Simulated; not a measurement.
```
Si O
1.0
     0.00000    5.43000    5.43000
     5.43000    0.00000    5.43000
     5.43000    5.43000    0.00000
Si O
16 1
Direct
  0.99311 0.99362 0.04338
  0.16272 0.15026 0.07408
  0.00532 0.99795 0.54311
  0.11908 0.12452 0.67301
  0.99930 0.51561 0.98851
  0.12503 0.61970 0.13480
  0.99695 0.49800 0.51039
  0.12548 0.63369 0.61975
  0.53263 0.01791 0.94892
  0.62096 0.13180 0.12228
  0.49425 0.01047 0.49806
  0.64736 0.14860 0.57895
  0.49924 0.50666 0.99613
  0.62552 0.64442 0.10613
  0.50155 0.52296 0.48163
  0.62281 0.63574 0.62169
  0.17466 0.08321 0.30840
```

PAW files of the earlier set (soft_1); the program warned that a starting moment wasn't kept; spin-polarised, but the moments vanished.

Level of theory: DFT r2SCAN, scalar-relativistic, plane waves, PAW.

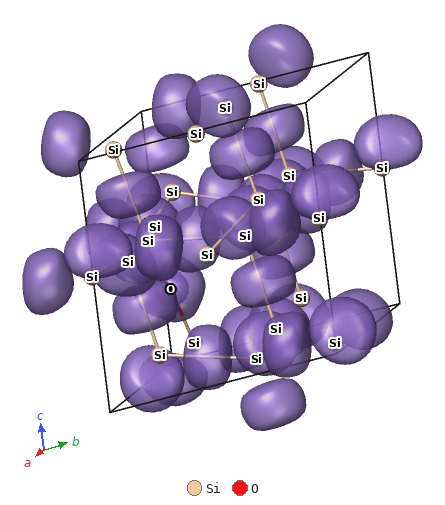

Si16O (cell with a defect). Isosurface of the ELF at 0.75 (purple), seen slightly off an axis. Core shells and regions of very low density are left out. Sticks mark near contacts.

Describe the localisation domains.

Answer. At this value the surface marks out 31 regions between bonded Si–Si atoms (shared pairs) and one region on O in which the atom's valence shell and bonds are merged, counted in one cell of 17 atoms. Regions shared between cells count once.

Values along some short contacts:
Si–O (1.64 Å): the ELF peaks at about 0.85 between the atoms: a polar covalent bond. Si–Si (2.31 Å): the ELF peaks at about 1 between the atoms, as expected for a covalent bond.

Time and hardware: the r2SCAN relaxation behind this (17 atoms in its input) needed 8.1 min on 4 threads of Arm Neoverse V2, with a peak memory of 1.9 GiB. The command was `dft run input.yaml --threads 4 --pin off --max-ram 10240MiB --backend cpu --events-out ev --progress --plain --runs-dir out`. The host was shared, so the time is rough. The program was a development build.
